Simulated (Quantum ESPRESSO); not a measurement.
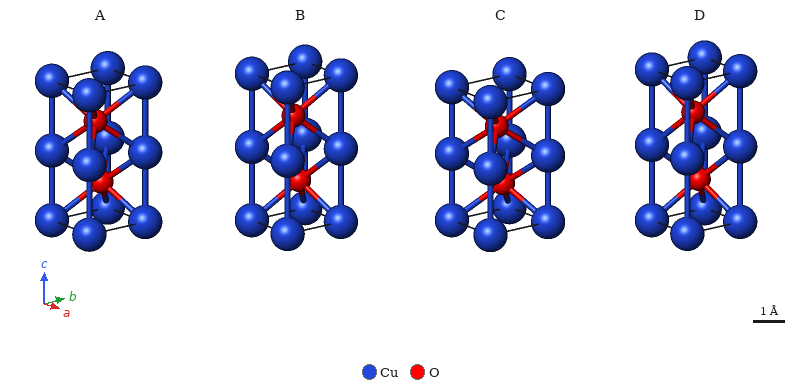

4 geometries from one relaxation of a crystal of CuO (a generated structure, set up in P6_3/mmc), in shuffled order. A ball-and-stick model of the cell of the calculation, seen slightly off an axis.

The run lets cell and atoms move.

Computed with Kohn-Sham DFT of a periodic cell, PBEsol, GBRV 1.5 PBEsol (Quantum ESPRESSO 7.5). (plane-wave cutoff 761.9 eV; k-point mesh 10 × 10 × 6; occupations fermi-dirac; smearing width 0.05 eV; no spin polarisation)

Q: Put them in the order of the run, from the start to the converged end.

A: C, A, B, D. They are steps 0, 1, 2, 5, at +178 meV per atom, +66.5 meV per atom, +6.2 meV per atom relative to the last. The atoms keep their places relative to the cell (all moves are under 0.005 Å). The drawn cell changes as follows: a = b 3.180 → 2.918 Å (−8.2 %), c 4.431 → 5.021 Å (+13.3 %); the volume changes by −4.5 %. Near-neighbour distances that change, for instance: Cu–Cu 2.216 → 2.511 Å, Cu–O 2.144 → 2.101 Å. Bond angles that change, for instance: Cu–O–Cu 62.2° → 73.4°, Cu–O–Cu 95.7° → 88.0°, Cu–O–Cu 129.3° → 132.7°. The space group stays P6_3/mmc (No. 194). The energy falls by 178 meV per atom in 5 geometry steps. All forces vanish by symmetry, so only the cell relaxes. The pressure goes from −2.32 to 0.00 GPa.

The PBEsol cell relaxation behind this (4 atoms in its input) took 8.2 min of wall time on one thread of Arm Neoverse V1. Launch command: `OMP_NUM_THREADS=1 pw.x -in pw.in > pw.out`. The host was shared, so the time is rough.
